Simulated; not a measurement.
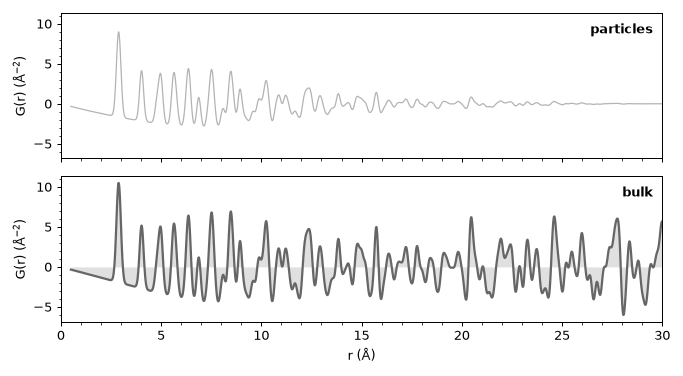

Computed X-ray G(r), with each pair weighted by the product of the atomic numbers (X-ray weights at Q = 0) and a uniform peak width σ = 0.10 Å, for spherical particles of Ag with the bulk structure: the bulk G(r) is multiplied by the envelope of a sphere of diameter D, 1 − 3r/2D + r³/2D³, with no surface relaxation. The number density is 0.0533 atoms per Å³. It is based on coordinates from a relaxation with DFT PBE, scalar-relativistic, plane waves, PAW; the starting structure was generated, so it need not be a known form of this composition.

### Estimate the particle diameter.

About 30 Å (3.0 nm): the signal is half of the bulk amplitude at r ≈ 10.4 Å and vanishes at r = D, fading from view somewhat earlier.

### Roughly how many atoms does one particle hold?

About 750 (number density 0.0533 Å⁻³ times πD³/6).

Time and hardware: the PBE cell relaxation behind this (2 atoms in its input) took 4.8 min of wall time on one thread (processor not recorded). The program was a development build.
